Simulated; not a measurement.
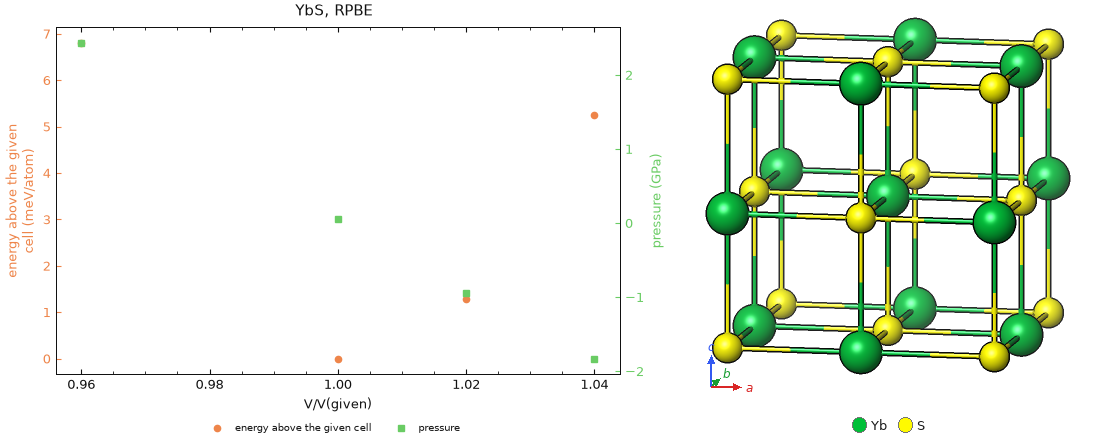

The picture above shows the energy above the given cell and pressure against V/V(given) for YbS, space group Fm-3m (No. 225) (cell built by us, not taken from a database). The conventional cell is drawn beside the plot.

The given structure:
```xyz
2
Lattice="0.0000 2.8347 2.8347 2.8347 0.0000 2.8347 2.8347 2.8347 0.0000" Properties=species:S:1:pos:R:3 pbc="T T T"
Yb    2.8347    2.8347    2.8347
S     0.0000    0.0000    0.0000
```

Calculation: plane-wave density functional theory, PAW datasets, Gaussian smearing 0.05 eV: equation of state, the given zero-pressure cell scaled in volume with shape and atoms relaxed (as far as symmetry leaves them free). Level: RPBE, no spin polarisation. The state reached is without moments.

- exact exchange fraction: 0
- fraction rule: fixed
- exchange screening: 0 1/Å
- wave cutoff: 420 eV
- k mesh: 8×8×8

V(given) is 22.78 Å³/atom.

The point at V/V(given) 0.98 is left out of the plot. What does the calculation give there?

```tsv
V/V(given)	energy above the given cell (meV/atom)	pressure (GPa)
0.98	1.72	1.18
```

Limits of the calculation: no spin-orbit coupling, which matters for these elements.

Timing: 5 of the runs behind this (RPBE single point; inputs of 2 atoms) took 0.61 to 0.67 s of wall time each (median 0.65 s), on 4 threads of Arm Neoverse V2. Launch command: `dft run input.yaml --threads 4 --pin off --max-ram 6144MiB --backend cpu --events-out ev --progress --plain --runs-dir out`. The hosts were shared, so the times are rough. The program was a development build.
